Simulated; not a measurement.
# Run report: AlAs, geometry relaxation (part 1 of 2)

- system: AlAs (P6₃mc, 4 atoms in the cell)
- method: DFT, PBE, PAW with the program's default frozen-core files, scalar-relativistic, no spin polarisation

The structure was built on a prototype by a generator; it need not be a known phase. Its volume is 0.87 times that of the source entry. It belongs to a series of runs on one base structure; here: wurtzite relaxed under pressure, PAW files. Figures and captions count atoms from 1; the log counts them from 0 in places.

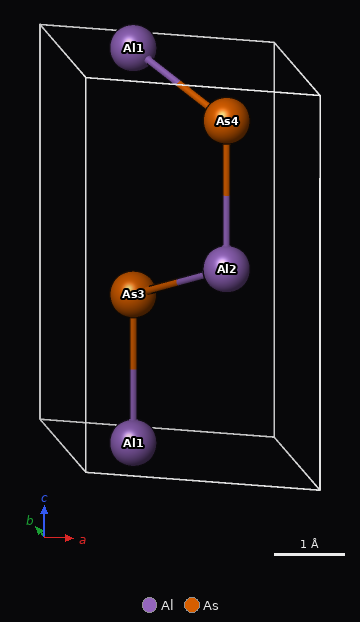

Fig. 1: The input geometry (ball-and-stick view of the cell of the calculation, seen slightly off an axis; atoms are numbered from 1 in the order of the input).

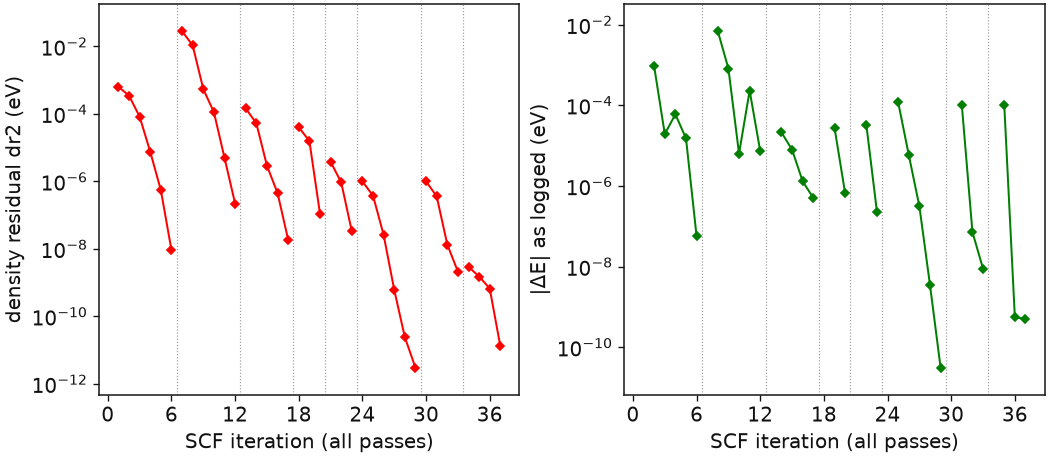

Fig. 2: Convergence of the self-consistent field: density residual dr2 and size of the energy change against the SCF iteration. The dotted lines part the SCF passes of the relaxation: geometry steps, rejected trials and re-solves on a re-selected basis. The 8 passes take 3 to 6 iterations each, 37 in all.

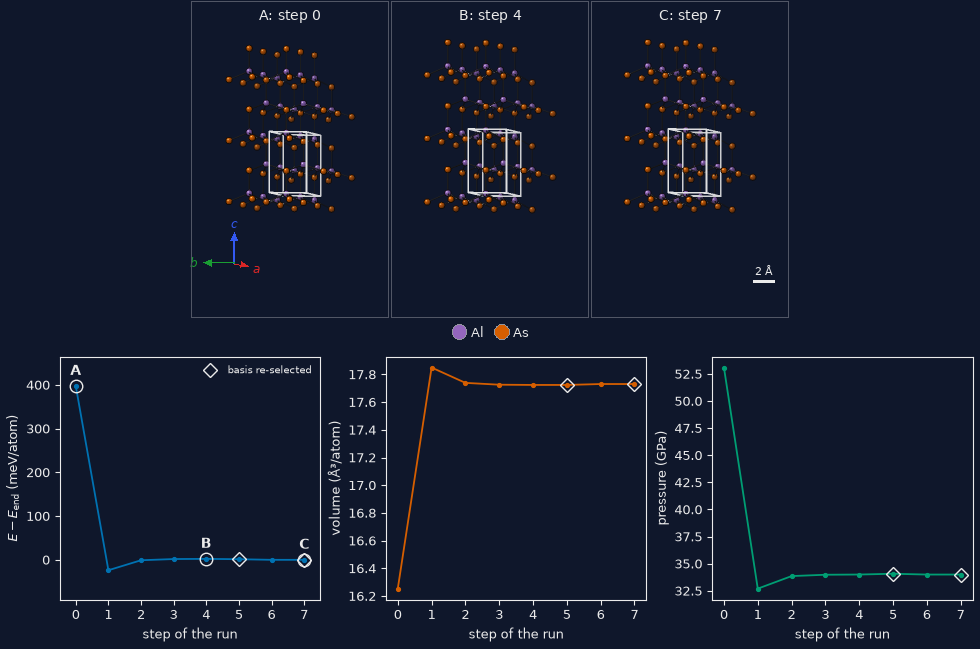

Fig. 3: Frames of the relaxation (ball-and-stick view of the cell of the calculation, repeated 3 × 2 × 2, with bonded neighbours outside it, seen at an oblique angle) above the curves, on which the letters mark them (the first geometry is step 0 here and step 1 in the log).

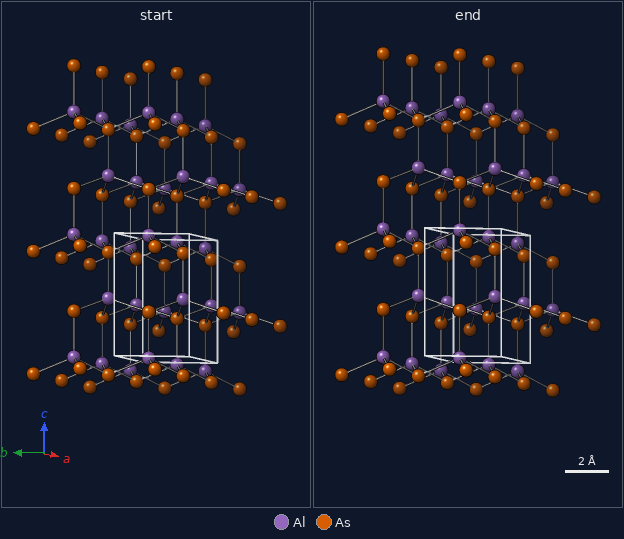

Fig. 4: Before (left) and after (right) the relaxation, at one scale (ball-and-stick view of the cell of the calculation, repeated 3 × 2 × 2, with bonded neighbours outside it, seen at an oblique angle). Over 5 geometry steps the energy falls by 398 meV per atom. Largest force component: 0.014 eV/Å at the start, 0.00013 eV/Å at the end. Pressure: 53.09 GPa at the start and 34.00 GPa at the end. The basis was re-selected once at an unchanged geometry, which shifts the energy a little without any move. The largest moves relative to the cell, 0.014 Å, are those of Al1, Al2, As3 and As4. By element the largest moves are As 0.014 Å, Al 0.014 Å. Cell: a = b 3.585 → 3.668 Å (+2.3 %), c 5.843 → 6.087 Å (+4.2 %). Volume +9.1 %. Among the contacts that change: Al1–As4 2.193 → 2.258 Å, Al1–As3 2.197 → 2.261 Å. The space group stays P6_3mc (No. 186). The energy change given includes the shifts at the re-selections in mid-walk, which come without any move. A last SCF at the same geometry on a re-selected plane-wave basis shifts the energy by next to nothing (0.0 meV per atom). (Atoms are counted from 1 in the order of the input.)

The input and output of the run follow.

Input
```yaml
crystal:
  lattice:
    - [3.5845025381, 0.0, 0.0]
    - [-1.7922512691, 3.1042702579, 0.0]
    - [0.0, 0.0, 5.8427391371]
  atoms:
    - { symbol: Al, position: [0.3333333333, 0.6666666667, 0.0] }
    - { symbol: Al, position: [0.6666666667, 0.3333333333, 0.5] }
    - { symbol: As, position: [0.3333333333, 0.6666666667, 0.376] }
    - { symbol: As, position: [0.6666666667, 0.3333333333, 0.876] }
kpoints:
  mp_grid: { grid: [10, 10, 5] }
scf:
  occupations: { method: fermi_dirac, width: 0.05 }
hamiltonian:
  xc: pbe
  pseudopotentials: { kind: paw }
output:
  forces: true
  stress: true
  eigenvalues: true
relax:
  f_tol: 0.005
  max_steps: 40
  cell: { p_target: 34.0, stress_tol: 0.03 }
```

Command:
```bash
dft run input.yaml --threads 1 --pin off --max-ram 3584MiB --backend cpu --events-out ev --progress --plain --runs-dir out
```

What the program printed
```
Engine: dft, x86_64-unknown-linux-gnu
Pseudopotentials: kind: paw
Pseudopotential: Al, paw, valence charge 3, recommended cutoff 420 eV (normal), Al.paw
Pseudopotential: As, paw, valence charge 15, recommended cutoff 420 eV (normal), As.paw
Functional definition: PBE
  parameter kappa = 0.804
  parameter beta = 0.06672455060314922
  exchange = pbe_x(kappa = kappa, mu = beta*pi^2/3)
  correlation = pbe_c(beta = beta)
Crystal: 4 atoms, lattice volume = 65.014 Å³
Basis set: ecut = 420 eV, 1273 PW (Γ), exchange–correlation on 48×48×80 points (8 copies of the dense FFT grid, shifted against one another)
Bands: 22, of which v1, the nominal top of the filled ones, is band 18 counted from 1 (17 counted from 0)
Symmetry: 12 space group operations
Space group: P63mc (ITA 186), of the structure as read, at distance tolerance 4.0e-5 Å
k-points: 42 of 500 (time reversal used)
Non-local potential: Al, projectors of the file, l = 0: 2, l = 1: 2, l = 2: 1
Non-local potential: As, projectors of the file, l = 0: 2, l = 1: 2, l = 2: 3, l = 3: 1
PAW form: soft (Blöchl's): semilocal exchange-correlation on the pseudo side does not see the compensation charge
PAW one-centre angular grid: Al, 110 points (default); XC on 64 Gauss nodes
PAW one-centre angular grid: As, 590 points (default); XC on 64 Gauss nodes
Initial density: superposition of atomic densities (neutral atoms: chi_scale 0, normalization atom), corrected by the library's trained network
Initial wavefunctions: pseudopotential atomic-orbital guess
Functional: x = pbe(κ = 0.804, μ = 0.2195149727645171), c = pbe(β = 0.06672455060314922)
SCF iter   1: F=—  HF=-10785.695779 eV  |F-HF|=—  |Δ(HF+E_count)|=         —  Δρ=1.10e-3  dr2=6.37e-4  ethr=1.77e-3  ⟨swp⟩=6.2  Hψ=4530  notcnv=0
preconditioner: auto → Resta (q_TF=auto, 2.472 Å⁻¹)  ε∞=4.5  [insulator: Δε(μ)=1.365 eV  Ē_g=9.857 eV  σ=0.050 eV  W_gap=1.00  n_scr=22 (ndim 8)  ℏωp=18.4 eV  f_vac=0.000  D(μ)=0.00/eV (n_scr^D=0)  ε∞_Penn≈4.5]
SCF iter   2: F=—  HF=-10785.694853 eV  |F-HF|=—  |Δ(HF+E_count)|=   9.26e-4  Δρ=8.82e-4  dr2=3.47e-4  ethr=1.77e-6  ⟨swp⟩=2.0  Hψ=2024  notcnv=0
SCF iter   3: F=—  HF=-10785.694834 eV  |F-HF|=—  |Δ(HF+E_count)|=   1.95e-5  Δρ=4.02e-4  dr2=8.26e-5  ethr=9.64e-7  ⟨swp⟩=2.4  Hψ=1533  notcnv=0
SCF iter   4: F=—  HF=-10785.694894 eV  |F-HF|=—  |Δ(HF+E_count)|=   6.03e-5  Δρ=1.42e-4  dr2=7.49e-6  ethr=2.29e-7  ⟨swp⟩=2.0  Hψ=1603  notcnv=0
SCF iter   5: F=—  HF=-10785.694879 eV  |F-HF|=—  |Δ(HF+E_count)|=   1.52e-5  Δρ=3.98e-5  dr2=5.47e-7  ethr=2.08e-8  ⟨swp⟩=2.0  Hψ=1680  notcnv=0
SCF iter   6: F=-10785.694879 eV  HF=-10785.694879 eV  |F-HF|=9.37e-9  |Δ(HF+E_count)|=   5.61e-8  Δρ=4.33e-6  dr2=9.15e-9  ethr=2.78e-10  ⟨swp⟩=5.1  Hψ=4237  notcnv=0
SCF 1 converged in 6 iterations: F = -10785.694879 eV  dr2 = 9.15e-9
  greatest PAW one-centre occupation: 0.999 electrons in one spin orbital (limit 2), on the As atom at site 3 (counted from 0), in its partial waves of l = 2
relax step   1: F+E_penalty+E_count = -10785.69487856 eV  Δ(F+E_penalty+E_count) = +0.000e0 eV  max|allowed force component| = 1.417e-2 eV/Å  Δτ_max = 0.0000 Å  P = +53.087 GPa  Ω = 65.014 Å³  (6 SCF iters, dr2 threshold 1.00e-7 eV, accepted)
Crystal: 4 atoms, lattice volume = 71.398 Å³
Basis set: ecut = 420 eV, 1389 PW (Γ), exchange–correlation on 48×48×80 points (8 copies of the dense FFT grid, shifted against one another)
Initial density: handed on by an earlier stage of this run
Initial wavefunctions: those handed on with the density
iter 1 solved again at ethr=7.94e-5 eV; its pass at ethr=3.10e-3 eV (dr2=2.86e-2 eV) is discarded
SCF iter   1: F=—  HF=-10787.388036 eV  |F-HF|=—  |Δ(HF+E_count)|=         —  Δρ=5.66e-3  dr2=2.84e-2  ethr=7.94e-5  ⟨swp⟩=2.0  Hψ=5816  notcnv=0
preconditioner: auto → Resta (q_TF=auto, 2.434 Å⁻¹)  ε∞=4.5  [insulator: Δε(μ)=1.490 eV  Ē_g=9.428 eV  σ=0.050 eV  W_gap=1.00  n_scr=22 (ndim 8)  ℏωp=17.6 eV  f_vac=0.011  D(μ)=0.00/eV (n_scr^D=0)  ε∞_Penn≈4.5]
SCF iter   2: F=—  HF=-10787.381075 eV  |F-HF|=—  |Δ(HF+E_count)|=   6.96e-3  Δρ=3.45e-3  dr2=1.07e-2  ethr=7.89e-5  ⟨swp⟩=1.5  Hψ=1092  notcnv=0
SCF iter   3: F=—  HF=-10787.380260 eV  |F-HF|=—  |Δ(HF+E_count)|=   8.15e-4  Δρ=7.13e-4  dr2=5.45e-4  ethr=2.96e-5  ⟨swp⟩=2.7  Hψ=1716  notcnv=0
SCF iter   4: F=—  HF=-10787.380266 eV  |F-HF|=—  |Δ(HF+E_count)|=   6.36e-6  Δρ=3.83e-4  dr2=1.12e-4  ethr=1.51e-6  ⟨swp⟩=2.0  Hψ=1680  notcnv=0
SCF iter   5: F=—  HF=-10787.380499 eV  |F-HF|=—  |Δ(HF+E_count)|=   2.33e-4  Δρ=7.12e-5  dr2=4.97e-6  ethr=3.12e-7  ⟨swp⟩=2.0  Hψ=1256  notcnv=0
SCF iter   6: F=-10787.380506 eV  HF=-10787.380506 eV  |F-HF|=2.62e-7  |Δ(HF+E_count)|=   7.26e-6  Δρ=1.81e-5  dr2=2.19e-7  ethr=1.11e-9  ⟨swp⟩=4.2  Hψ=5112  notcnv=0
SCF 2 converged in 6 iterations: F = -10787.380506 eV  dr2 = 2.19e-7
  greatest PAW one-centre occupation: 0.999 electrons in one spin orbital (limit 2), on the As atom at site 2 (counted from 0), in its partial waves of l = 2
relax step   2: F+E_penalty+E_count = -10787.38050634 eV  Δ(F+E_penalty+E_count) = -1.686e0 eV  max|allowed force component| = 5.723e-2 eV/Å  Δτ_max = 0.0077 Å  P = +32.698 GPa  Ω = 71.398 Å³  energy of the carried Pulay correction = -1.786e-3 eV  (6 SCF iters, dr2 threshold 4.00e-7 eV, accepted)
Crystal: 4 atoms, lattice volume = 70.955 Å³
Basis set: ecut = 420 eV, 1365 PW (Γ), exchange–correlation on 48×48×80 points (8 copies of the dense FFT grid, shifted against one another)
iter 1 solved again at ethr=4.02e-7 eV; its pass at ethr=3.10e-3 eV (dr2=1.45e-4 eV) is discarded
SCF iter   1: F=—  HF=-10787.289159 eV  |F-HF|=—  |Δ(HF+E_count)|=         —  Δρ=4.12e-4  dr2=1.45e-4  ethr=4.02e-7  ⟨swp⟩=2.0  Hψ=5190  notcnv=0
preconditioner: auto → Resta (q_TF=auto, 2.437 Å⁻¹)  ε∞=4.5  [insulator: Δε(μ)=1.520 eV  Ē_g=9.478 eV  σ=0.050 eV  W_gap=1.00  n_scr=22 (ndim 8)  ℏωp=17.6 eV  f_vac=0.002  D(μ)=0.00/eV (n_scr^D=0)  ε∞_Penn≈4.5]
SCF iter   2: F=—  HF=-10787.289180 eV  |F-HF|=—  |Δ(HF+E_count)|=   2.14e-5  Δρ=2.49e-4  dr2=5.29e-5  ethr=4.02e-7  ⟨swp⟩=2.0  Hψ=1315  notcnv=0
SCF iter   3: F=—  HF=-10787.289173 eV  |F-HF|=—  |Δ(HF+E_count)|=   7.93e-6  Δρ=5.03e-5  dr2=2.91e-6  ethr=1.47e-7  ⟨swp⟩=2.7  Hψ=1716  notcnv=0
SCF iter   4: F=—  HF=-10787.289171 eV  |F-HF|=—  |Δ(HF+E_count)|=   1.30e-6  Δρ=2.43e-5  dr2=4.50e-7  ethr=8.08e-9  ⟨swp⟩=2.0  Hψ=1680  notcnv=0
SCF iter   5: F=-10787.289172 eV  HF=-10787.289172 eV  |F-HF|=2.47e-8  |Δ(HF+E_count)|=   5.07e-7  Δρ=4.61e-6  dr2=1.86e-8  ethr=1.11e-9  ⟨swp⟩=5.4  Hψ=3816  notcnv=0
SCF 3 converged in 5 iterations: F = -10787.289172 eV  dr2 = 1.86e-8
relax step   3: F+E_penalty+E_count = -10787.28917176 eV  Δ(F+E_penalty+E_count) = +9.133e-2 eV  max|allowed force component| = 4.017e-2 eV/Å  Δτ_max = 0.0024 Å  P = +33.858 GPa  Ω = 70.955 Å³  energy of the carried Pulay correction = -1.668e-3 eV  (5 SCF iters, dr2 threshold 4.00e-7 eV, accepted)
Crystal: 4 atoms, lattice volume = 70.902 Å³
iter 1 solved again at ethr=1.03e-7 eV; its pass at ethr=3.10e-3 eV (dr2=3.72e-5 eV) is discarded
SCF iter   1: F=—  HF=-10787.278063 eV  |F-HF|=—  |Δ(HF+E_count)|=         —  Δρ=2.71e-4  dr2=4.01e-5  ethr=1.03e-7  ⟨swp⟩=2.8  Hψ=5214  notcnv=0
preconditioner: auto → Resta (q_TF=auto, 2.437 Å⁻¹)  ε∞=4.5  [insulator: Δε(μ)=1.497 eV  Ē_g=9.478 eV  σ=0.050 eV  W_gap=1.00  n_scr=22 (ndim 8)  ℏωp=17.6 eV  f_vac=0.002  D(μ)=0.00/eV (n_scr^D=0)  ε∞_Penn≈4.5]
SCF iter   2: F=—  HF=-10787.278091 eV  |F-HF|=—  |Δ(HF+E_count)|=   2.80e-5  Δρ=1.63e-4  dr2=1.57e-5  ethr=1.03e-7  ⟨swp⟩=1.0  Hψ=924  notcnv=0
SCF iter   3: F=-10787.278090 eV  HF=-10787.278090 eV  |F-HF|=1.68e-8  |Δ(HF+E_count)|=   6.63e-7  Δρ=1.52e-5  dr2=1.10e-7  ethr=4.23e-10  ⟨swp⟩=4.6  Hψ=4747  notcnv=0
SCF 4 converged in 3 iterations: F = -10787.278090 eV  dr2 = 1.10e-7
relax step   4: F+E_penalty+E_count = -10787.27809016 eV  Δ(F+E_penalty+E_count) = +1.108e-2 eV  max|allowed force component| = 2.260e-2 eV/Å  Δτ_max = 0.0033 Å  P = +33.982 GPa  Ω = 70.902 Å³  energy of the carried Pulay correction = -1.653e-3 eV  (3 SCF iters, dr2 threshold 1.52e-7 eV, accepted)
Crystal: 4 atoms, lattice volume = 70.895 Å³
iter 1 solved again at ethr=8.30e-9 eV; its pass at ethr=3.10e-3 eV (dr2=2.99e-6 eV) is discarded
SCF iter   1: F=—  HF=-10787.276641 eV  |F-HF|=—  |Δ(HF+E_count)|=         —  Δρ=7.25e-5  dr2=3.80e-6  ethr=8.30e-9  ⟨swp⟩=2.2  Hψ=5080  notcnv=0
preconditioner: auto → Resta (q_TF=auto, 2.437 Å⁻¹)  ε∞=4.5  [insulator: Δε(μ)=1.500 eV  Ē_g=9.478 eV  σ=0.050 eV  W_gap=1.00  n_scr=22 (ndim 8)  ℏωp=17.6 eV  f_vac=0.002  D(μ)=0.00/eV (n_scr^D=0)  ε∞_Penn≈4.5]
SCF iter   2: F=—  HF=-10787.276674 eV  |F-HF|=—  |Δ(HF+E_count)|=   3.29e-5  Δρ=3.65e-5  dr2=9.31e-7  ethr=8.30e-9  ⟨swp⟩=2.0  Hψ=1247  notcnv=0
SCF iter   3: F=-10787.276673 eV  HF=-10787.276673 eV  |F-HF|=4.91e-8  |Δ(HF+E_count)|=   2.29e-7  Δρ=6.73e-6  dr2=3.29e-8  ethr=1.54e-10  ⟨swp⟩=3.5  Hψ=4375  notcnv=0
SCF 5 converged in 3 iterations: F = -10787.276673 eV  dr2 = 3.29e-8
```

Run time: the run behind this (4 atoms in its input) took 42 s (wall time) on one thread of Intel Xeon Platinum 8488C (Sapphire Rapids), with a peak memory of 0.43 GiB. The host was shared, and the program was a development build.
